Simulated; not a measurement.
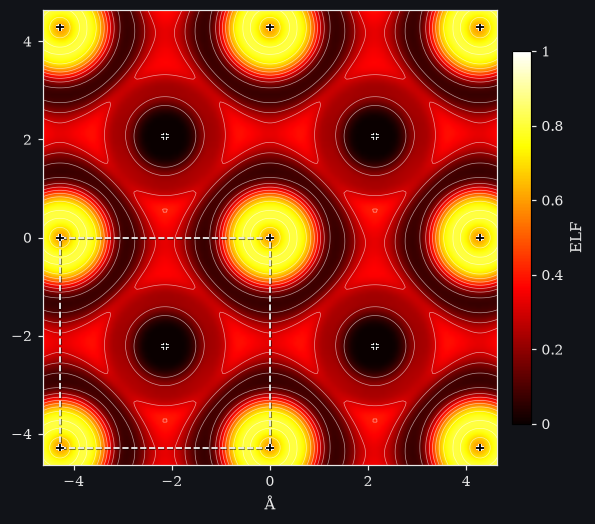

The electron localisation function on a plane through atoms (crosses mark nuclei in the plane).

The calculation used DFT PBE, scalar-relativistic, plane waves, PAW.

Candidates:
A. ScTe, a = 6.90 Å, b = 3.99 Å, c = 7.50 Å, α = 90.00°, β = 90.00°, γ = 90.00°. Space group Cm; started from the antiNiAs prototype; changed on purpose from its base cell (atom 3 (Te) moved 0.02 A along y).
B. TiAs$_{2}$, a = 3.23 Å, b = 3.23 Å, c = 6.22 Å, α = 90.00°, β = 90.00°, γ = 120.00°. Space group P-3m1; started from the CdI2 prototype, which need not be the ambient phase; changed on purpose from its base cell (volume × 1.040); computed pressure about −2 GPa in this cell; computed without spin polarisation.
C. YbZn$_{3}$, a = 4.28 Å, b = 4.28 Å, c = 4.28 Å, α = 90.00°, β = 90.00°, γ = 90.00°. Space group P4mm; started from the AuCu3 prototype, which need not be the ambient phase; changed on purpose from its base cell (atom 1 (Yb) moved 0.08 A along y); not relaxed (largest force 0.4 eV/Å); computed without spin polarisation; no Hubbard U on the f states and no spin–orbit coupling.

**Which system is this?**

Candidate C: YbZn$_{3}$ on the (010) plane of the conventional cell, which holds Yb and Zn. Yb–Zn (2.97 Å): the ELF is about 0.15 at the midpoint: no shared electron pair shows on this line. Yb–Zn (3.08 Å): the ELF is about 0.15 at the midpoint (no localised pair shows between them).

Wall time of the runs: PBE fixed-volume relaxation (3 atoms), 18 s; PBE single point (2 runs, 4 atoms), 15 to 39 s each. They ran on 2 threads of Arm Neoverse V1 or Arm Neoverse V2. Launch command: `dft run input.yaml --threads 2 --pin off --max-ram 2662MiB --backend cpu --events-out ev --progress --plain --runs-dir out`. This isn't a like-for-like benchmark. The hosts were shared, and the program was a development build.
